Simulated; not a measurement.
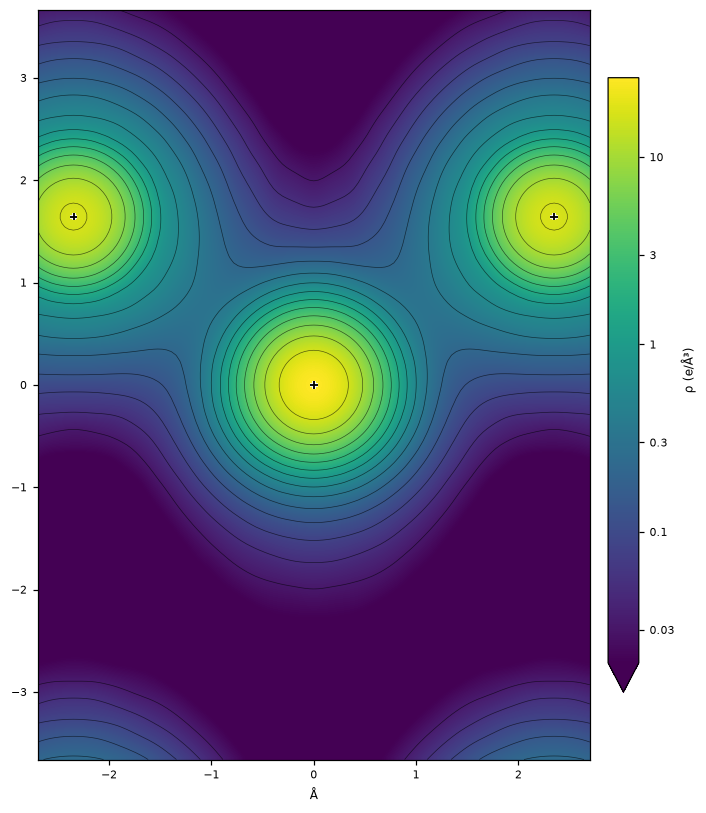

The valence electron density on a plane through atoms (crosses mark nuclei in the plane).

Method: DFT PBE, scalar-relativistic, plane waves, PAW.

Candidates:
A. CdHgTe2, a = 4.69 Å, b = 4.69 Å, c = 6.62 Å, α = 90.00°, β = 90.00°, γ = 90.00°. Space group P-4m2; a structure generated by program, which may or may not match a known phase.
B. Al2Ga3As5, a = 4.06 Å, b = 4.06 Å, c = 28.69 Å, α = 90.00°, β = 90.00°, γ = 90.00°. Space group I-4m2; a structure generated by program, which may or may not match a known phase.
C. Al2In3Sb5, a = 4.57 Å, b = 4.57 Å, c = 56.08 Å, α = 90.00°, β = 90.00°, γ = 120.00°. Space group R3m; a structure generated by program, which may or may not match a known phase.

> Which system is this?

Candidate A: CdHgTe2 on the (010) plane of the conventional cell, which holds Cd and Te. Cd–Te (2.87 Å): the density is about 0.32 e/Å³ at the midpoint.

Cost: 3 timed runs behind this (PBE single point; inputs of 4 to 10 atoms) took 1.7 to 10 min of wall time each, on 1 to 4 threads of various Arm Neoverse and Intel Xeon processors. The hosts were shared with other jobs. The program was a development build.
